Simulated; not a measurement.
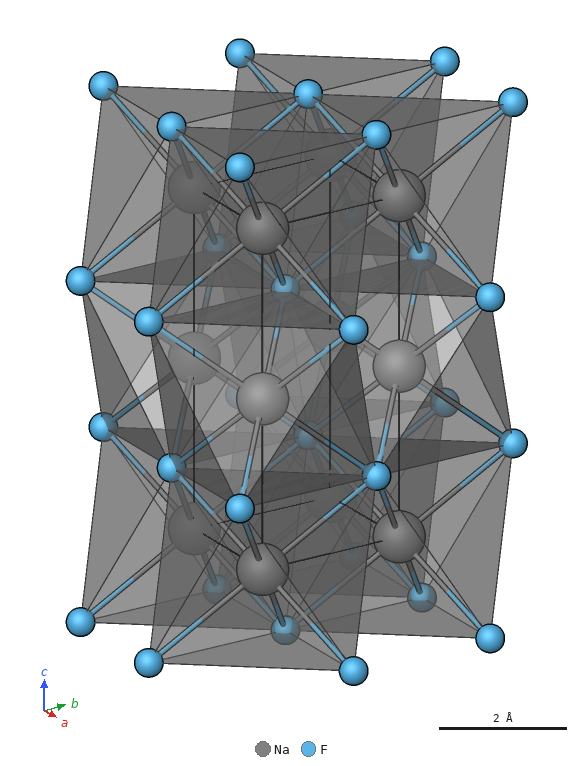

We look at a polyhedral model of the crystal slightly off an axis. The box is the conventional unit cell; atoms on or close to its faces, edges and corners are drawn wherever they repeat. A few atoms beyond the faces are included.

NaF, nickel arsenide (NiAs) type, space group P6_3/mmc (No. 194), a = 3.292 Å, b = 3.292 Å, c = 5.504 Å, α = 90.00°, β = 90.00°, γ = 120.00°. It derives from a structure type filled with these elements by a generator (whether the compound takes this form wasn't checked). The cell was then strained or its atoms displaced on purpose. It went into a calculation with the program.

This one geometry was computed with an electronic-structure code (DFT, plane waves, PAW) at three levels of theory: HSE06, PBE and r2SCAN. It was relaxed with r2SCAN and then strained.

Which level gives the highest pressure at this volume, and what does that say about its equilibrium volume?

Answer. Highest: PBE (0.6 GPa), which points to the largest equilibrium volume. Lowest, with the smallest volume: r2SCAN (-2.6 GPa). Levels within 0.5 GPa of each other can't be told apart.

How does the band gap change with the level of theory?

Answer. PBE: a gap of 6.12 eV, direct; r2SCAN: a gap of 6.94 eV, direct; HSE06: a gap of 8.27 eV, direct.

Collect the results in a table.

Answer.
| level | cutoff (eV) | k-mesh of the run's cell | gap (eV) | pressure (GPa) |
| --- | --- | --- | --- | --- |
| HSE06 | 420 | 6×6×4 | 8.27 | -1.2 |
| PBE | 420 | 12×12×6 | 6.12 | 0.6 |
| r2SCAN | 500 | 12×12×6 | 6.94 | -2.6 |

Gaps are taken on the k-mesh, the band path or extra points of each run.

Wall-clock times with 4 atoms in the input: PBE single point, 3.3 s; r2SCAN single point, 6.9 s; HSE06 single point, 69 s. They ran on 4 threads (processor not recorded). Launch command: `dft run input.yaml --threads 4 --pin off --max-ram 3686MiB --backend cpu --events-out ev --progress --plain --runs-dir out`. Each time covers all that its run computed. The program was a development build.
